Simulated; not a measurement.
# Two runs on Ni

System: Ni (3 atoms in the cell).
Method of the first run: DFT, BLYP, plane waves (420 eV) with PAW, scalar-relativistic, no spin polarisation.

Text and figures count atoms from 1; the logs count them from 0 in places.

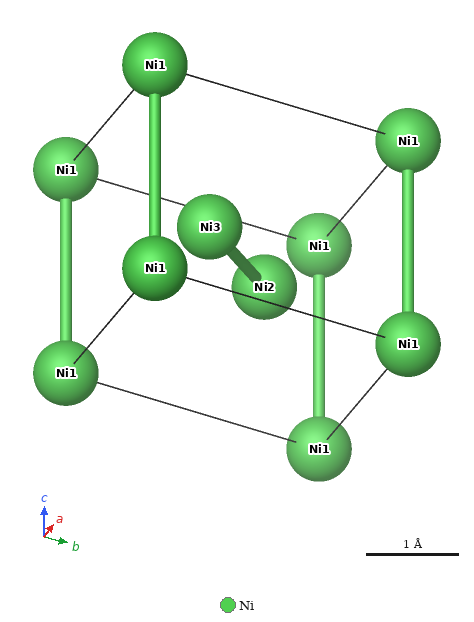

Figure 1. The structure as given in the input (ball-and-stick view of the cell of the calculation, seen at an oblique angle; atoms are numbered from 1 in the order of the input).

**The input, the first run**
```yaml
crystal:
  lattice:
    - [3.8920438424, 0.0, 0.0]
    - [-1.9460219212, 3.3706088402, 0.0]
    - [0.0, 0.0, 2.341502519]
  atoms:
    - { symbol: Ni, position: [0.0, 1.0, 1.0] }
    - { symbol: Ni, position: [0.3333333333, 0.6666666667, 0.5] }
    - { symbol: Ni, position: [0.6666666667, 0.3333333333, 0.5] }
hamiltonian:
  xc: blyp
  pseudopotentials:
    kind: paw
    paw:
      Ni: "pseudopotentials/Ni.paw"
basis:
  ecutwfc: 420
  fft_grid_basis: typed
kpoints:
  mp_grid: { grid: [10, 10, 14], shift: [0, 0, 0] }
magnetization:
  spin_polarized: false
scf:
  occupations: { method: fermi_dirac, width: 0.1 }
  lower_state_search: "off"
output:
  stress: true
  write_density: true
  write_potential: true
  elf: true
  volumetric_format: npy
```

Hardware: 2 threads of an x86-64 CPU, shared host.

**Output, shortened to warnings, some set-up lines, iterations and results (the first run)**
```
Basis set: ecut = 420 eV, 619 PW (Γ), exchange–correlation on 54×54×32 points (8 copies of the dense FFT grid, shifted against one another)
Symmetry: 24 space group operations
k-points: 112 of 1400
Initial density: superposition of atomic densities (neutral atoms: chi_scale 0, normalization atom), corrected by the library's trained network
[...]
SCF iter   1: F=—  HF=-17544.249645 eV  |F-HF|=—  |Δ(HF+E_count)|=         —  Δρ=3.60e-2  dr2=2.52e-1  ethr=1.77e-3  ⟨swp⟩=4.8  Hψ=11986  notcnv=0  defer=27
SCF iter   2: F=—  HF=-17544.222560 eV  |F-HF|=—  |Δ(HF+E_count)|=   2.71e-2  Δρ=1.86e-2  dr2=7.92e-2  ethr=4.68e-4  ⟨swp⟩=2.0  Hψ=5092  notcnv=0  defer=43
SCF iter   3: F=—  HF=-17544.212333 eV  |F-HF|=—  |Δ(HF+E_count)|=   1.02e-2  Δρ=4.50e-3  dr2=2.21e-3  ethr=1.47e-4  ⟨swp⟩=1.2  Hψ=3686  notcnv=0  defer=43
SCF iter   4: F=—  HF=-17544.211801 eV  |F-HF|=—  |Δ(HF+E_count)|=   5.32e-4  Δρ=1.19e-3  dr2=1.70e-4  ethr=4.09e-6  ⟨swp⟩=2.2  Hψ=5947  notcnv=0  defer=43
SCF iter   5: F=—  HF=-17544.211807 eV  |F-HF|=—  |Δ(HF+E_count)|=   5.52e-6  Δρ=2.16e-4  dr2=3.80e-6  ethr=3.15e-7  ⟨swp⟩=2.0  Hψ=4793  notcnv=0  defer=43
SCF iter   6: F=—  HF=-17544.211844 eV  |F-HF|=—  |Δ(HF+E_count)|=   3.72e-5  Δρ=6.05e-5  dr2=5.71e-7  ethr=7.04e-9  ⟨swp⟩=2.0  Hψ=6411  notcnv=0  defer=43
SCF iter   7: F=-17544.211844 eV  HF=-17544.211844 eV  |F-HF|=2.44e-8  |Δ(HF+E_count)|=   5.52e-8  Δρ=1.61e-5  dr2=3.45e-8  ethr=1.85e-10  ⟨swp⟩=11.0  Hψ=28834  notcnv=0
SCF 1 converged in 7 iterations: F = -17544.211844 eV  dr2 = 3.45e-8
SCF converged after 7 iterations
Free energy (F): -17544.211844 eV
Harris-Foulkes:  -17544.211844 eV  (|F-HF|=2.44e-8)
Internal energy: -17543.975346 eV  (E = F + TS)
E sigma→0 (E₀):  -17544.093595 eV
Entropy (-TS):   -0.236498 eV (-78.833 meV/atom)
Fermi energy:    19.894784 eV
--- Per-component energies (eV) ---
  E_band       = -752.768411
  E_kinetic    = 855.354239
  E_local      = -10048.340431  (includes V_loc(G=0)·N_el)
  E_nonlocal   = 1897.159679
  E_hartree    = 4221.994446
  E_xc         = -251.476231
  E_vxc        = -323.872064  (∫ρ·V_xc dr)
  E_paw        = -4924.767763  (= ΣΔE_a)
  E_vpaw       = -1577.040251  (= ΣTr[D̂ρ^β])
  E_aug_tail   = 0.001235  (compensation charges beyond the density's cutoff)
  E_ewald      = -9293.912030
  E_core_change = 0.011512  (= ΣΔE_core)
  E_smearing   = -0.236498  (= −TS)
  E_closure    = -0.000000  (closes the sum)
  Σ components = -17544.211844   (vs F -17544.211844, Δ=0.00e0)
--- Stress (GPa, compression-positive) ---
       28.841629       0.000000       0.000000
        0.000000      28.841629       0.000000
        0.000000       0.000000      27.882332
  P = ⅓ Tr σ = 28.5219 GPa (285.219 kbar)
```

For the second run the input was changed thus:
```diff
-    - [3.8920438424, 0.0, 0.0]
-    - [-1.9460219212, 3.3706088402, 0.0]
-    - [0.0, 0.0, 2.341502519]
+    - [4.1149188932, 0.0, 0.0]
+    - [-2.0574594466, 3.563624296, 0.0]
+    - [0.0, 0.0, 2.4755869522]
```

Predict how the results change.

With the same functional and potentials, the second run lies 100.7 meV per atom lower. The pressure goes from 28.52 to −5.82 GPa. The volume per atom goes from 10.24 to 12.10 Å³. The number of SCF iterations is the same. The plane waves at Γ go from 619 to 693.

**Output, shortened to warnings, some set-up lines, iterations and results (the second run)**
```
Basis set: ecut = 420 eV, 693 PW (Γ), exchange–correlation on 60×60×36 points (8 copies of the dense FFT grid, shifted against one another)
Symmetry: 24 space group operations
k-points: 112 of 1400
Initial density: superposition of atomic densities (neutral atoms: chi_scale 0, normalization atom), corrected by the library's trained network
[...]
SCF iter   1: F=—  HF=-17544.542368 eV  |F-HF|=—  |Δ(HF+E_count)|=         —  Δρ=2.90e-2  dr2=2.12e-1  ethr=1.77e-3  ⟨swp⟩=4.8  Hψ=12028  notcnv=0  defer=24
SCF iter   2: F=—  HF=-17544.523214 eV  |F-HF|=—  |Δ(HF+E_count)|=   1.92e-2  Δρ=1.64e-2  dr2=7.84e-2  ethr=3.93e-4  ⟨swp⟩=2.0  Hψ=5043  notcnv=0  defer=27
SCF iter   3: F=—  HF=-17544.514573 eV  |F-HF|=—  |Δ(HF+E_count)|=   8.64e-3  Δρ=5.41e-3  dr2=3.22e-3  ethr=1.45e-4  ⟨swp⟩=1.1  Hψ=3681  notcnv=0  defer=27
SCF iter   4: F=—  HF=-17544.513755 eV  |F-HF|=—  |Δ(HF+E_count)|=   8.18e-4  Δρ=1.27e-3  dr2=2.36e-4  ethr=5.97e-6  ⟨swp⟩=2.1  Hψ=5635  notcnv=0  defer=27
SCF iter   5: F=—  HF=-17544.513771 eV  |F-HF|=—  |Δ(HF+E_count)|=   1.59e-5  Δρ=2.16e-4  dr2=4.53e-6  ethr=4.36e-7  ⟨swp⟩=1.8  Hψ=4568  notcnv=0  defer=27
SCF iter   6: F=—  HF=-17544.513798 eV  |F-HF|=—  |Δ(HF+E_count)|=   2.63e-5  Δρ=5.40e-5  dr2=6.03e-7  ethr=8.38e-9  ⟨swp⟩=2.0  Hψ=6331  notcnv=0  defer=27
SCF iter   7: F=-17544.513798 eV  HF=-17544.513798 eV  |F-HF|=1.41e-8  |Δ(HF+E_count)|=   2.71e-8  Δρ=1.25e-5  dr2=2.01e-8  ethr=1.85e-10  ⟨swp⟩=10.6  Hψ=28887  notcnv=0
SCF 1 converged in 7 iterations: F = -17544.513798 eV  dr2 = 2.01e-8
SCF converged after 7 iterations
Free energy (F): -17544.513798 eV
Harris-Foulkes:  -17544.513798 eV  (|F-HF|=1.41e-8)
Internal energy: -17544.238848 eV  (E = F + TS)
E sigma→0 (E₀):  -17544.376323 eV
Entropy (-TS):   -0.274949 eV (-91.650 meV/atom)
Fermi energy:    16.132440 eV
--- Per-component energies (eV) ---
  E_band       = -935.346515
  E_kinetic    = 846.658770
  E_local      = -10869.648441  (includes V_loc(G=0)·N_el)
  E_nonlocal   = 1899.761891
  E_hartree    = 4544.787641
  E_xc         = -247.212706
  E_vxc        = -317.953458  (∫ρ·V_xc dr)
  E_paw        = -4928.070182  (= ΣΔE_a)
  E_vpaw       = -1583.730185  (= ΣTr[D̂ρ^β])
  E_aug_tail   = 0.001479  (compensation charges beyond the density's cutoff)
  E_ewald      = -8790.528812
  E_core_change = 0.011512  (= ΣΔE_core)
  E_smearing   = -0.274949  (= −TS)
  E_closure    = -0.000000  (closes the sum)
  Σ components = -17544.513798   (vs F -17544.513798, Δ=0.00e0)
--- Stress (GPa, compression-positive) ---
       -5.898846       0.000000       0.000000
        0.000000      -5.898846       0.000000
        0.000000       0.000000      -5.657263
  P = ⅓ Tr σ = -5.8183 GPa (-58.183 kbar)
```

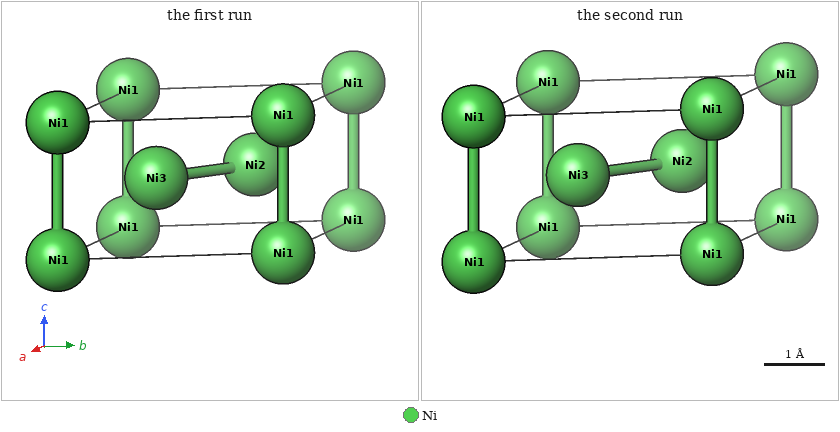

Figure 2. The two input geometries at one scale (ball-and-stick view of the cell of the calculation, seen slightly off an axis). No atom moves by more than 0.005 Å relative to the cell. The drawn cell changes as follows: a = b 3.892 → 4.115 Å (+5.7 %), c 2.342 → 2.476 Å (+5.7 %); the volume changes by +18.2 %. Among the contacts that change: Ni1–Ni1 2.342 → 2.476 Å, Ni2–Ni3 2.247 → 2.376 Å.

**The two runs side by side**

| quantity | the first run | the second run |
| --- | --- | --- |
| outcome | converged | converged |
| free energy per atom (eV) | −5848.0706 | −5848.1713 |
| energy per atom, smearing taken to zero (eV) | −5848.0312 | −5848.1254 |
| pressure (GPa) | 28.52 | −5.82 |
| volume per atom (Å³) | 10.24 | 12.10 |
| SCF iterations | 7 | 7 |
| irreducible k-points | 112 | 112 |
| plane waves at Γ | 619 | 693 |
| wall time (shared host) | 2.6 s | 3.1 s |

For both runs: The run has no spin polarisation, so a magnetic state may lie lower. For the first run: The cell is under a pressure of 29 GPa at this level, so it is not at its volume of zero pressure. For the second run: The cell is under a tension of 5.8 GPa at this level, so it is not at its volume of zero pressure.
